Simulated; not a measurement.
```
CELL_PARAMETERS angstrom
4.17285 -0.00032 0.00020
-2.08669 3.61354 -0.00022
0.00048 -0.00035 10.22775
ATOMIC_POSITIONS crystal
Pb 0.33213 0.99994 0.66565
Pb 0.66537 0.66659 0.99898
Pb 0.99884 0.33327 0.33232
S 0.33133 0.00018 0.16585
S 0.66469 0.66688 0.49918
S 0.99802 0.33351 0.83251
```

Space group Fm-3m (the run itself found P1); a cell that goes back to a database of computed crystals (as listed there, or changed since), not necessarily the ambient phase; started from the HgS-154 prototype, which need not be the ambient phase; changed on purpose from its base cell (shaken).

The calculation used DFT, PBEsol, plane waves, PAW.

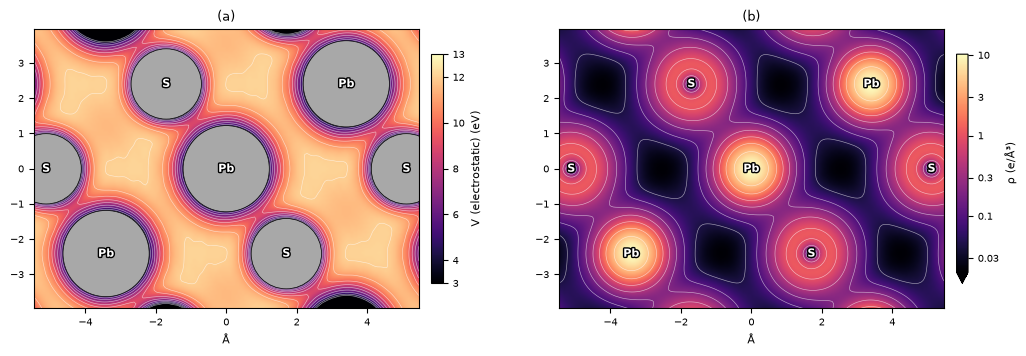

PbS. (a) electrostatic potential energy of an electron; (b) valence pseudo-density on the (110) plane of the calculation cell. Grey discs cover the atomic cores in the potential map.

What do the fields say about this system?

Atoms in the plane: Pb and S.
Pb–S (2.95 Å): ρ is about 0.23 e/Å³ halfway.
Between the atoms the lowest density in this plane is 0.02 e/Å³.
Outside the cores the potential energy rises away from the atoms and is highest about 2.5 Å from the nearest atoms; its zero is arbitrary.

Cost: the PBEsol relaxation behind this (6 atoms in its input) took 67 s of wall time on 2 threads of Arm Neoverse V2, with a peak memory of 0.47 GiB. The command was `dft run input.yaml --threads 2 --pin off --max-ram 2211MiB --backend cpu --events-out ev --progress --plain --runs-dir out`. The host was shared with other jobs. The program was a development build.
